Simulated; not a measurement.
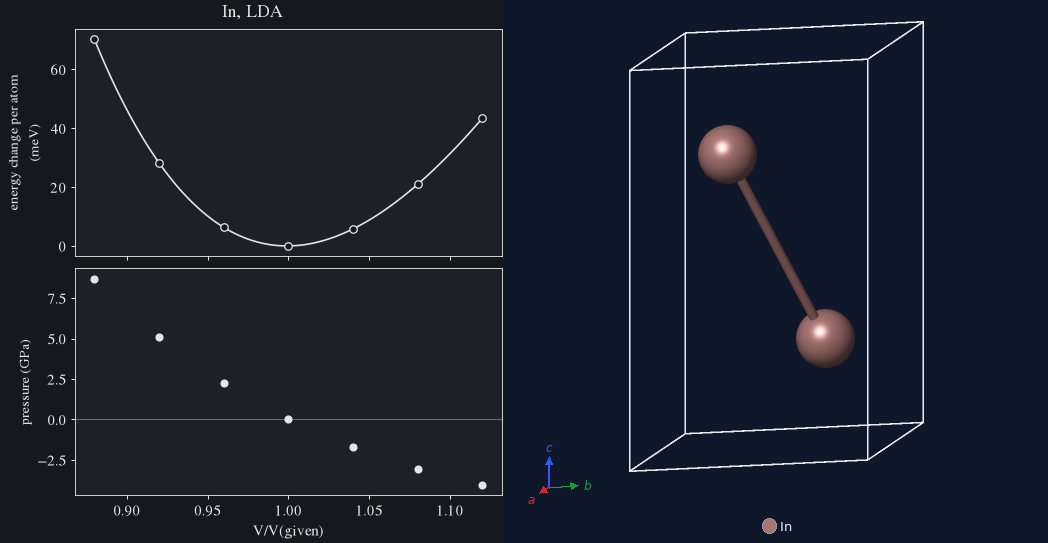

Computed with an electronic-structure code: plane-wave DFT, scalar-relativistic PAW made under PBE with cores redone for the functional, no dispersion; the given relaxed cell is scaled uniformly, energy at zero smearing counts from the unscaled cell, pressure at the given Fermi-Dirac smearing is positive in compression. Level: LDA, no spin polarisation.

```
       setting    value
   wave cutoff   420 eV
smearing width   0.1 eV
        k mesh  12×12×7
```

Cell as given: a = 3.273 Å, b = 3.273 Å, c = 5.329 Å, α = 90.00°, β = 90.00°, γ = 120.00°; 2 atoms.

Energy change per atom and pressure against V/V(given) for In, space group P6_3/mmc (No. 194). The conventional cell is drawn beside the plot.

V(given) is 24.73 Å³/atom.

A third-order Birch–Murnaghan fit gives V0 = 24.71 Å³/atom, B0 = 48.9 GPa and B′ = 5.3. The energy change per atom is 70.22 meV at V/V(given) 0.88 and 43.36 meV at 1.12; the lowest computed point is at V/V(given) 1.00 (0.00 meV). The pressure falls from 8.71 GPa at V/V(given) 0.88 to −4.06 GPa at 1.12, and changes sign near 1.00.

One of the inputs:
```
crystal:
  lattice:
    - [3.229095098, 0.0, 0.0]
    - [-1.614547549, 2.7964783861, 0.0]
    - [0.0, 0.0, 5.2571786912]
  atoms:
    - { symbol: In, position: [0.3333333333, 0.6666666667, 0.25] }
    - { symbol: In, position: [0.6666666667, 0.3333333333, 0.75] }
hamiltonian:
  xc: lda
  pseudopotentials:
    kind: paw
    paw:
      In: "pseudopotentials/In.paw"
basis:
  ecutwfc: 420
  fft_grid_basis: typed
kpoints:
  mp_grid: { grid: [12, 12, 7], shift: [0, 0, 0] }
magnetization:
  spin_polarized: false
scf:
  occupations: { method: fermi_dirac, width: 0.1 }
  lower_state_search: "off"
output:
  stress: true
```

Timing: 7 timed runs behind this (inputs of 2 atoms) took 1.3 to 1.9 s of wall time each (median 1.4 s), on 2 threads of Arm Neoverse V2. The hosts were shared, so the times are rough. The program was a development build.
